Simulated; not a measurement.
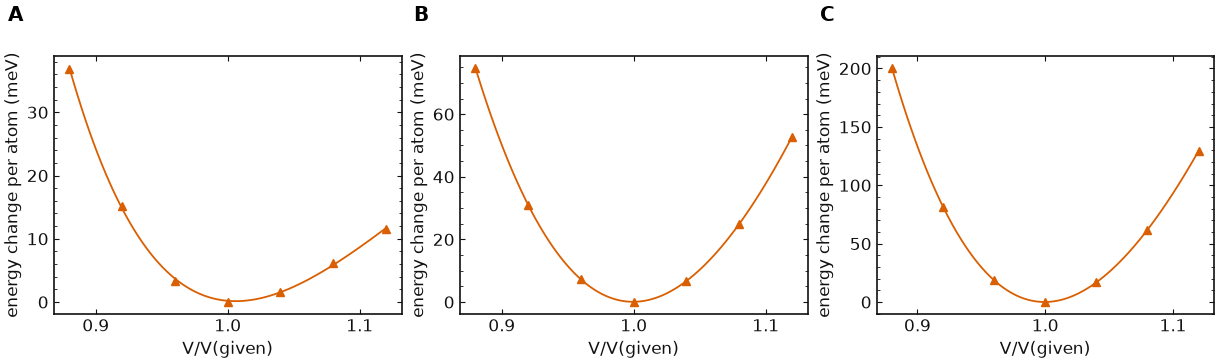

Each panel shows the energy change per atom against V/V(given) for one of these solids: Hg, Fd-3m (No. 227), 38.2 Å³/atom; P, P6/mmm (No. 191), 14.4 Å³/atom; Ru, Fd-3m (No. 227), 19.8 Å³/atom.

Method: plane-wave DFT, scalar-relativistic PAW made under PBE with cores redone for the functional, no dispersion; the given relaxed cell is scaled uniformly, energy at zero smearing counts from the unscaled cell, pressure at the given Fermi-Dirac smearing is positive in compression. Level: r2SCAN, no spin polarisation.

Which panel belongs to which solid?

Answer. A is Hg (energy change per atom from 0.00 meV to 36.88 meV, V0 38.42 Å³/atom, B0 11.8 GPa); B is P (energy change per atom from 0.00 meV to 74.76 meV, V0 14.44 Å³/atom, B0 95.7 GPa); C is Ru (energy change per atom from 0 meV to 201 meV, V0 19.83 Å³/atom, B0 178 GPa).

Run times: 21 timed runs behind this (r2SCAN equation of state; inputs of 2 to 3 atoms) took 5.4 to 20 s of wall time each (median 8.9 s), on one thread of Intel Xeon Platinum 8259CL (Skylake/Cascade Lake). The hosts were shared with other jobs. The program was a development build.
